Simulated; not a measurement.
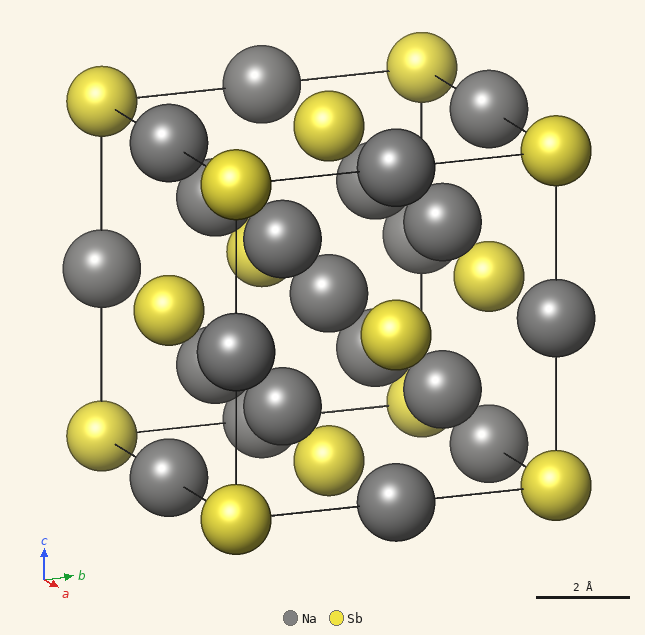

Shown here is a spheres-only view of the crystal, taken slightly off an axis. Atoms at the boundary of the drawn cell (a repeat of the simulation cell) (the box) are drawn once for each face, edge or corner they touch.

Na₃Sb, a = 7.572 Å, b = 7.462 Å, c = 7.462 Å, α = 90.00°, β = 90.00°, γ = 90.00°. Strictly the space group is I4/mmm (No. 139, within 0.01 Å). It is a distorted form of a face-centred cubic structure, space group Fm-3m (No. 225) within 0.25 Å: D0₃ (BiF₃ or Fe₃Al type). The structure comes from a structure type filled with these elements by a generator (whether the compound takes this form wasn't checked). The cell was then strained or its atoms displaced on purpose. A calculation with the program used it as input.

This one geometry was computed with an electronic-structure code (DFT, plane waves, PAW) at three levels of theory: r2SCAN, PBE and HSE06. It was relaxed with r2SCAN and then strained.

How does the band gap change with the level of theory?

PBE: a gap of 0.44 eV, direct; HSE06: a gap of 1.03 eV, direct; r2SCAN: a gap of 1.08 eV, direct.

Collect the results in a table.

| level | cutoff (eV) | k-mesh of the run's cell | gap (eV) | pressure (GPa) |
| --- | --- | --- | --- | --- |
| r2SCAN | 500 | 6×6×6 | 1.08 | -0.3 |
| PBE | 420 | 6×6×6 | 0.44 | 0.3 |
| HSE06 | 420 | 4×4×4 | 1.03 | -0.2 |

Gaps are taken on the k-mesh, the band path or extra points of each run.

Wall-clock times with 4 atoms in the input: PBE single point, 3.1 s; r2SCAN single point, 8.1 s; HSE06 single point, 93 s. They ran on 4 threads (processor not recorded). Launch command: `dft run input.yaml --threads 4 --pin off --max-ram 3686MiB --backend cpu --events-out ev --progress --plain --runs-dir out`. The times give a sense of scale, and aren't a controlled comparison. The program was a development build.
